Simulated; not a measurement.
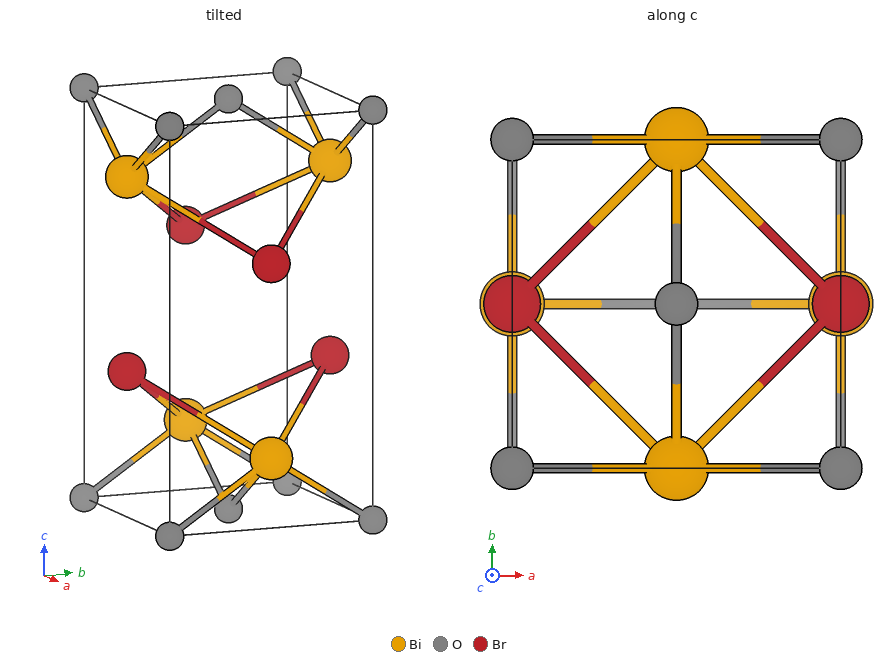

Crystal structure, ball-and-stick style, seen slightly off an axis and along the c axis. The frame is the conventional unit cell; atoms at its boundary are shown with their periodic copies. Cell: a = 3.98 Å, b = 3.98 Å, c = 7.53 Å, α = 90.00°, β = 90.00°, γ = 90.00°.

Where the cell comes from: a generated cell, made by putting these elements into a known structure type (the compound may or may not exist in this form). No relaxation was applied. An electronic-structure calculation with the program was run on it.

Question: In words:

Answer: The material is BiBrO. The structure has P4/nmm (No. 129) symmetry and a primitive tetragonal lattice. Among the common structure types it is PbFCl type. The cell has 6 atoms, namely 2 Bi, 2 Br, 2 O. The neighbours of Bi are four O and four Br (about 2.4 Å to O, 3.1 Å to Br). Around each O lie four Bi in a tetrahedral arrangement at about 2.4 Å. Br bonds to four Bi at about 3.1 Å. The bonds build BiBrO layers parallel to (001).

Method used: unnamed code, DFT, PAW plane waves, r2SCAN. It ran with 500 eV cutoff, a 7×7×4 sampling of the Brillouin zone, Fermi-Dirac smearing of 0.021 eV, no spin polarisation.

Question: What is the electronic character?

Answer: A semiconductor at this level, with a gap of 2.49 eV on the k-mesh.

Question: State the Bader charges by element.

Answer: Bi +1.86 e; Br -0.63 e; O -1.23 e.

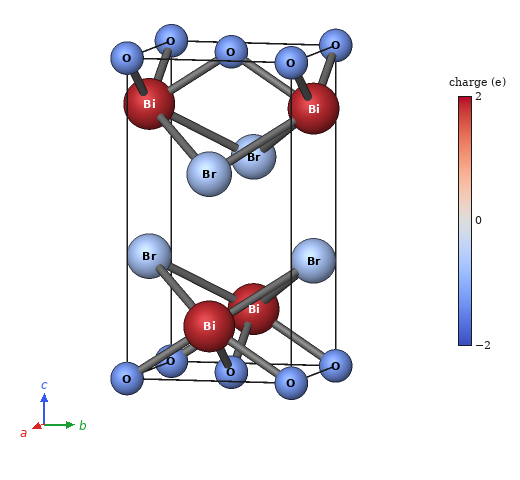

The atoms coloured by those charges. The run's cell of 6 atoms is drawn.

Question: Is the structure in equilibrium?

Answer: No. The largest force is 1.17 eV/Å, on Bi. The pressure is 0.3 GPa. The stress isn't hydrostatic: its largest component is 1.1 GPa in size.

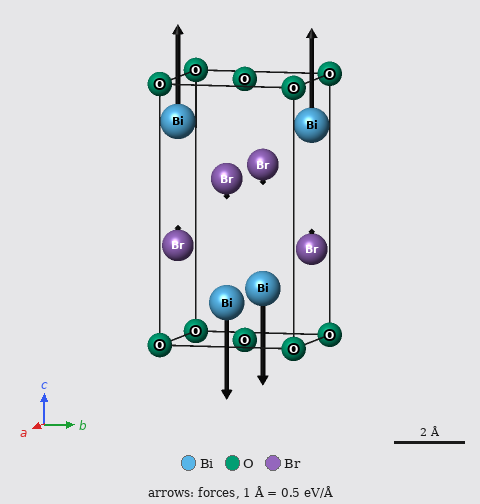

The forces as arrows. The run's cell of 6 atoms is drawn.

Run time: the run behind this (6 atoms in its input) needed 99 s of wall time on one thread (processor not recorded). The program was a development build.
